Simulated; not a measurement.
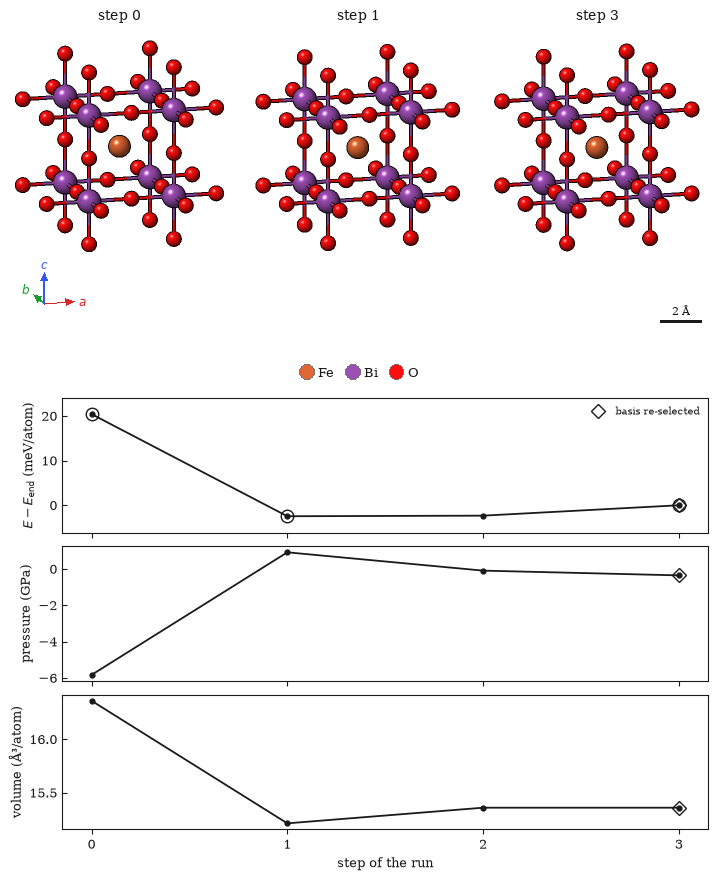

Frames of a relaxation of solid FeBiO3 (a generated structure, set up in Pm-3m) (coarse preliminary run), marked on the history of the run. The picture is a ball-and-stick view of the cell of the calculation, seen slightly off an axis.

All numbers below come from DFT PBE, scalar-relativistic, plane waves, PAW. Set-up: plane-wave cutoff 420 eV; k-point mesh 4 × 4 × 4; occupations gaussian; smearing width 0.1 eV; collinear spin; cell and atoms relaxed; force threshold 0.04 eV/Å; at most 70 steps.

Q: What happens along the run?

A: The energy falls by 20.4 meV per atom in 2 accepted moves (3 points after the start). All forces vanish by symmetry, so only the cell relaxes. The pressure goes from −5.83 to −0.35 GPa. At 1 point the geometry stayed and the basis and grid were re-selected for the new cell (energy shift of 2.3 meV per atom at most each time). No atom moves by more than 0.005 Å relative to the cell. The drawn cell changes as follows: a = b = c 4.341 → 4.251 Å (−2.1 %); the volume changes by −6.1 %. Some distances before and after: Bi–O 2.170 → 2.125 Å. The space group stays Pm-3m (No. 221). Cost: 15 s on 1 thread of Arm Neoverse V2, on a shared host, peak memory 0.36 GiB. Energy changes below include the shifts from bases selected anew. From step 0 to 1: volume −7.0 %, energy −22.9 meV per atom. From step 1 to 3: volume +1.0 %, energy +2.5 meV per atom.

```json
{"step": "0", "E − E(0), meV/atom": "0.00", "pressure, GPa": "-5.83", "volume, Å³/atom": "16.360", "note": ""}
{"step": "1", "E − E(0), meV/atom": "-22.89", "pressure, GPa": "0.92", "volume, Å³/atom": "15.214", "note": ""}
{"step": "2", "E − E(0), meV/atom": "-22.76", "pressure, GPa": "-0.09", "volume, Å³/atom": "15.360", "note": ""}
{"step": "3", "E − E(0), meV/atom": "-20.43", "pressure, GPa": "-0.35", "volume, Å³/atom": "15.360", "note": "same geometry, new basis"}
```
